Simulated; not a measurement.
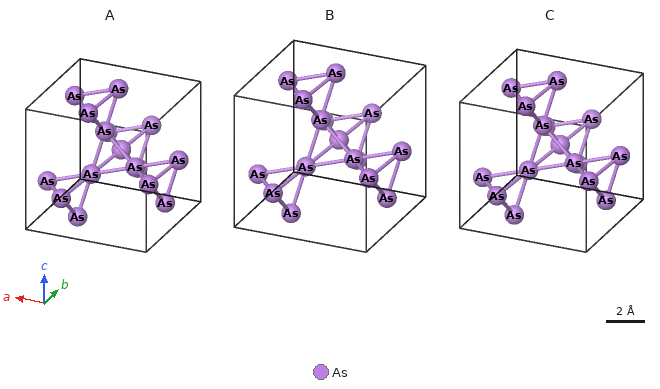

3 geometries from one relaxation of a crystal of As (a generated structure, set up in Fd-3m) (coarse preliminary run), in shuffled order. A ball-and-stick model of the conventional cell (4 times the calculation's cell), seen from a free direction. Lengths and directions refer to the drawn axes.

Method: DFT PBE, scalar-relativistic, plane waves, PAW. Settings: plane-wave cutoff 420 eV; k-point mesh 4 × 4 × 4; occupations gaussian; smearing width 0.1 eV; no spin polarisation; cell and atoms relaxed; force threshold 0.04 eV/Å; at most 70 steps.

> Put them in the order of the run, from the start to the converged end.

A, C, B. They are steps 0, 1, 4, at +1.369 eV per cell of the calculation, +0.323 eV per cell of the calculation relative to the last. The energy falls by 1.369 eV per cell of the calculation in 3 accepted moves (4 points after the start). All forces vanish by symmetry, so only the cell relaxes. The pressure goes from 18.90 to 0.28 GPa. At 1 point the geometry stayed and the basis and grid were re-selected for the new cell (energy shift of 14.1 meV per cell of the calculation at most each time). The atoms keep their places relative to the cell (all moves are under 0.005 Å). The volume changes by +31.4 %, with a = b = c 7.128 → 7.807 Å (+9.5 %). Some distances before and after: As–As 2.520 → 2.760 Å. The space group stays Fd-3m (No. 227).

Cost: the PBE cell relaxation behind this (4 atoms in its input) took 7.8 s (wall time) on one thread of Arm Neoverse V2, with a peak memory of 0.36 GiB. Launch command: `dft run input.yaml --threads 1 --pin off --max-ram 2048MiB --backend cpu --events-out ev --progress --plain --runs-dir out`. The host was shared, and the program was a development build.
